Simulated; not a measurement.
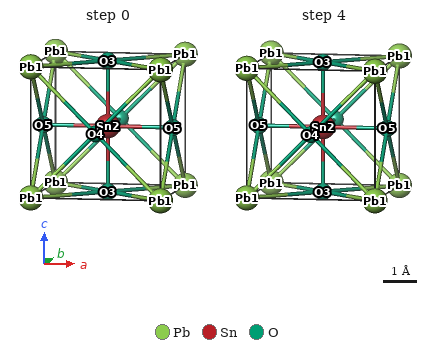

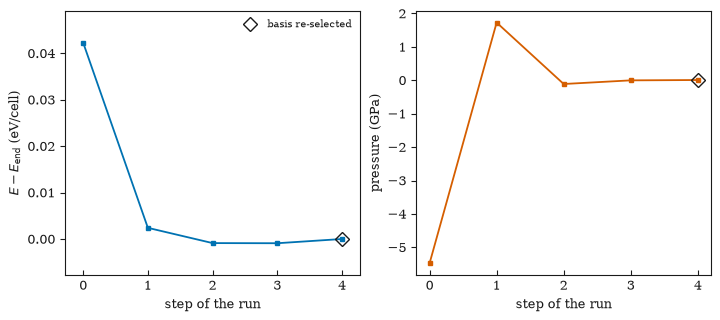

First and last geometry of a relaxation of crystalline SnPbO3 (built on the cubic perovskite type), with the history of the run. The picture is a ball-and-stick view of the cell of the calculation, seen slightly off an axis.

These are results of DFT, r2SCAN, plane waves, PAW, not measurements. Settings: plane-wave cutoff 500 eV; k-point mesh 6 × 6 × 6; occupations fermi dirac; smearing width 0.02 eV; no spin polarisation; cell and atoms relaxed; force threshold 0.005 eV/Å.

What do the curves and the structures tell?

It converged. The atoms keep their places relative to the cell (all moves are under 0.005 Å). The volume changes by −3.4 %, with a = b = c 4.123 → 4.076 Å (−1.2 %). Some distances before and after: Pb1–O3 2.915 → 2.882 Å, Sn2–O3 2.062 → 2.038 Å. The space group stays Pm-3m (No. 221). After 3 accepted moves (4 points after the start) the energy has fallen by 42.3 meV per cell of the calculation. All forces vanish by symmetry, so only the cell relaxes. Pressure: −5.48 GPa at the start and 0.01 GPa at the end. The SCF was repeated once at an unchanged geometry on a basis and grid sized afresh for the cell, which shifted the energy by 0.9 meV per cell of the calculation at most. Cost: 17 s on 2 threads of AMD EPYC 7R13 Processor (Zen 3), with other jobs on the host, peak memory 0.56 GiB.
